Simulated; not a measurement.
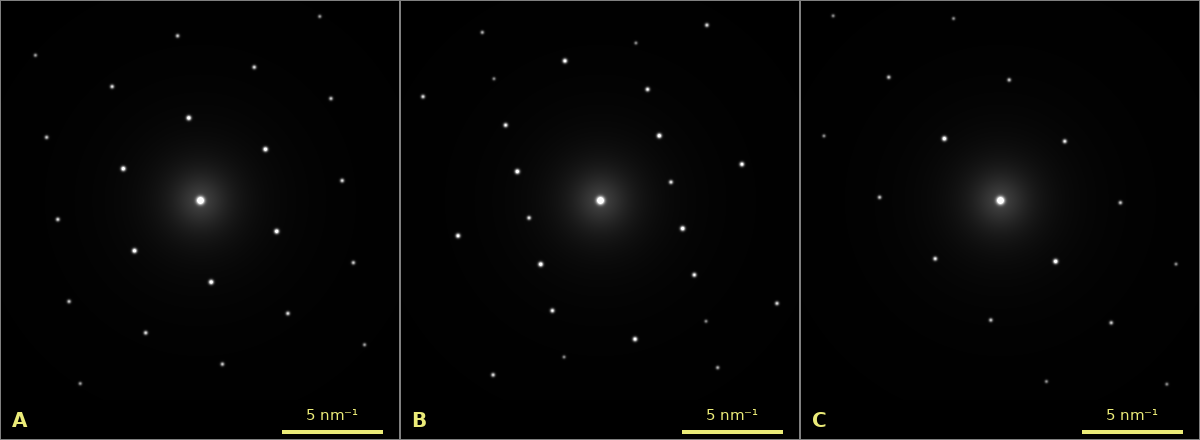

The patterns are kinematic simulations for 120 kV electrons (no multiple scattering; isotropic B = 0.5 Å²).

All three come from Ge, space group P6/mmm (No. 191), a = 4.829 Å, c = 2.733 Å (hexagonal axes). Structure: the input geometry of an electronic-structure calculation (not necessarily at equilibrium); the starting structure was generated, so it need not be a known form of this composition.

```cif
data_structure
_symmetry_space_group_name_H-M 'P6/mmm'
_symmetry_Int_Tables_number 191
_cell_length_a 4.8288
_cell_length_b 4.8288
_cell_length_c 2.7327
_cell_angle_alpha 90.000
_cell_angle_beta 90.000
_cell_angle_gamma 120.000
_cell_volume 55.18
loop_
_atom_site_label
_atom_site_type_symbol
_atom_site_symmetry_multiplicity
_atom_site_Wyckoff_symbol
_atom_site_fract_x
_atom_site_fract_y
_atom_site_fract_z
_atom_site_occupancy
Ge1 Ge 1 a 0.00000 0.00000 0.00000 1
Ge2 Ge 2 d 0.33333 0.66667 0.50000 1
```

Assign the zone axes [001], [100], [212] to A, B and C.

Answer. A is [001]: hexagonal net of 2 -1 0 at d = 2.41 Å and 1 1 0 at d = 2.41 Å, at 60.0°. B is [100]: rectangular net of 0 1 0 (itself too weak to see) at d = 4.18 Å and 0 0 1 at d = 2.73 Å, at 90.0°. C is [212]: rectangular net of -1 2 0 at d = 2.41 Å and -1 0 1 at d = 2.29 Å, at 90.0°.

The calculation behind this (3 atoms in its input) took 4 s of wall time on 2 threads (processor not recorded). The program was a development build.
